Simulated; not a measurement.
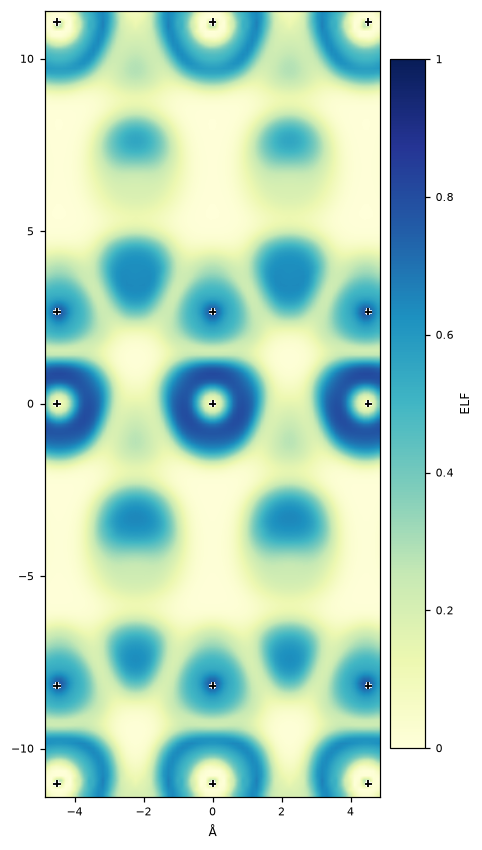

The ELF on a plane through atoms (crosses mark nuclei in the plane).

The calculation used DFT, HSE06, plane waves, PAW.

Candidates:
A. CaSe, a = 5.94 Å, b = 5.94 Å, c = 5.94 Å, α = 90.00°, β = 90.00°, γ = 90.00°. Space group Fm-3m; started from the rocksalt prototype, which need not be the ambient phase.
B. Hg2TeSe, a = 4.52 Å, b = 4.52 Å, c = 22.09 Å, α = 90.00°, β = 90.00°, γ = 120.00°. Space group R3m; started from the ordered alloy on zincblende lattice prototype, which need not be the ambient phase.

### Which candidate gave the map?

Candidate B: Hg2TeSe on the (100) plane of the conventional cell, which holds Se, Te and Hg. Hg–Se (2.67 Å): the ELF is about 0.35 at the midpoint and 0.20 at its lowest between the atoms.

Timing: of two timed runs behind this (HSE06 single point; inputs of 2 to 4 atoms), the shorter needed 59 s of wall time and the longer 88 s, on 2 to 4 threads of Arm Neoverse N1 or Arm Neoverse V1. The hosts were shared, and the program was a development build.
